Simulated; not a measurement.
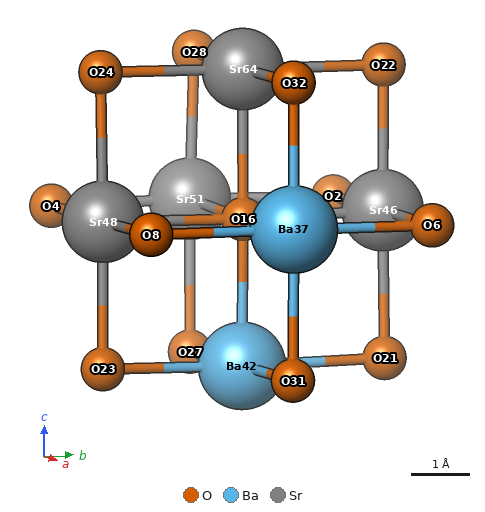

Starting structure of solid O32Ba10Sr22 (a generated structure, set up in P1). The picture is a ball-and-stick view of the atoms within 4.2 Å of the atom that moves most (axes of the cell of the calculation (origin shifted)), seen slightly off an axis.

These are results of an electronic-structure code, DFT, PBEsol, PAW, plane waves, not measurements.

Settings: plane-wave cutoff 420 eV; k-point mesh 1 × 1 × 1; mesh shifted by (0.5, 0.5, 0.5); no spin polarisation; cell relaxed at fixed shape; force threshold 0.03 eV/Å; at most 80 steps.

```xyz
64
Lattice="10.4734 0.0000 0.0000 0.0000 10.4734 0.0000 0.0000 0.0000 10.4734" Properties=species:S:1:pos:R:3 pbc="T T T"
O     2.6708    0.0040   10.4488
O     2.6117    0.0054    5.2200
O     2.6091    5.2493    0.0009
O     2.6200    5.2305    5.2483
O     7.8483    0.0039   10.4619
O     7.8762   10.4558    5.2494
O     7.8541    5.2288    0.0233
O     7.8535    5.2363    5.2688
O     0.0059    2.6235   10.4578
O    10.4457    2.6696    5.2521
O     0.0017    7.8643   10.4658
O     0.0120    7.8574    5.2307
O     5.2383    2.6533    0.0154
O     5.1956    2.6265    5.2782
O     5.2334    7.8599    0.0047
O     5.2644    7.8616    5.1880
O    10.4476    0.0224    2.6131
O     0.0013   10.4517    7.8871
O     0.0238    5.2304    2.6217
O     0.0060    5.2405    7.8502
O     5.2626    0.0205    2.6413
O     5.2223    0.0153    7.8132
O     5.2678    5.2508    2.6329
O     5.2399    5.2173    7.8704
O     2.6079    2.6053    2.6037
O     2.6196    2.6172    7.8212
O     2.6105    7.8134    2.5785
O     2.6266    7.8826    7.8670
O     7.8737    2.6194    2.6220
O     7.8672    2.5966    7.8569
O     7.8763    7.8645    2.6038
O     7.8517    7.8845    7.8564
Ba    0.0001    0.0143    0.0132
Ba   10.4352    5.2347    5.2678
Ba    2.6337    2.6273    5.2671
Ba    7.8469    7.8773    0.0171
Ba    7.8629    7.8867    5.2673
Ba    2.6085    5.2670    2.5959
Ba    7.8494    5.2371    7.8572
Ba   10.4648    2.6280    2.6324
Ba   10.4694    2.5827    7.8549
Ba    5.2179    7.8565    2.5923
Sr    0.0183   10.4439    5.2167
Sr   10.4531    5.2145    0.0179
Sr    5.2284   10.4627    0.0025
Sr    5.2457   10.4664    5.2477
Sr    5.2434    5.2347   10.4309
Sr    5.2783    5.2489    5.2355
Sr    2.6134    2.5920    0.0248
Sr    2.5917    7.8605    0.0271
Sr    2.5779    7.8205    5.2732
Sr    7.8942    2.6197    0.0171
Sr    7.8433    2.6404    5.2406
Sr    2.6092    0.0368    2.6474
Sr    2.6104   10.4352    7.8589
Sr    2.6147    5.2256    7.8849
Sr    7.8472    0.0078    2.6443
Sr    7.8002   10.4722    7.8794
Sr    7.8418    5.2178    2.6357
Sr   10.4463    7.8314    2.6261
Sr    0.0047    7.8619    7.8483
Sr    5.2529    2.6337    2.6522
Sr    5.2648    2.6184    7.8240
Sr    5.2552    7.8566    7.8334
```

Predict the outcome.

Answer. The largest move relative to the cell is that of O16, 0.16 Å along [−2 0 3]. Largest moves by element: O 0.16 Å, Sr 0.10 Å, Ba 0.06 Å. The drawn cell changes as follows: a = b = c 10.473 → 10.442 Å (−0.3 %); the volume changes by −0.9 %. Among the contacts that change: O16–Sr51 2.688 → 2.530 Å, O2–Sr51 2.659 → 2.525 Å, O16–Sr64 2.645 → 2.534 Å, O16–Ba42 2.596 → 2.692 Å. Bond angles that change, for instance: Ba37–O16–Ba42 92.8° → 87.1°, Sr51–O16–Sr64 88.0° → 91.5°, Ba42–O16–Sr46 91.4° → 88.7°. The space group stays P1 (No. 1). After 4 geometry steps the energy has fallen by 24.7 meV per atom. Largest force component: 0.96 eV/Å at the start, 0.0081 eV/Å at the end. The pressure goes from −0.15 to −0.04 GPa. Cost: 6.3 s on 1 × NVIDIA GB300 with 8 threads of Arm Neoverse-V2, peak memory 2 GiB.

After the run, drawn alike:

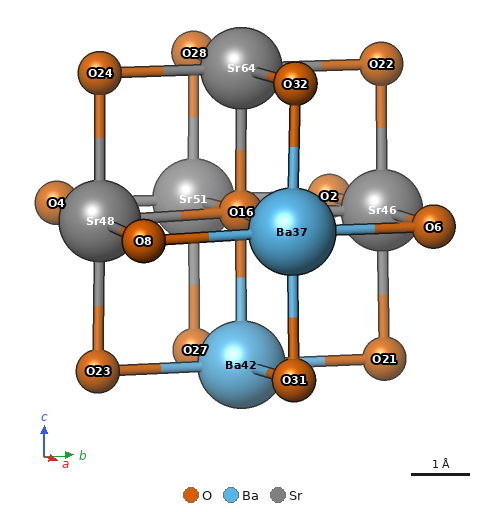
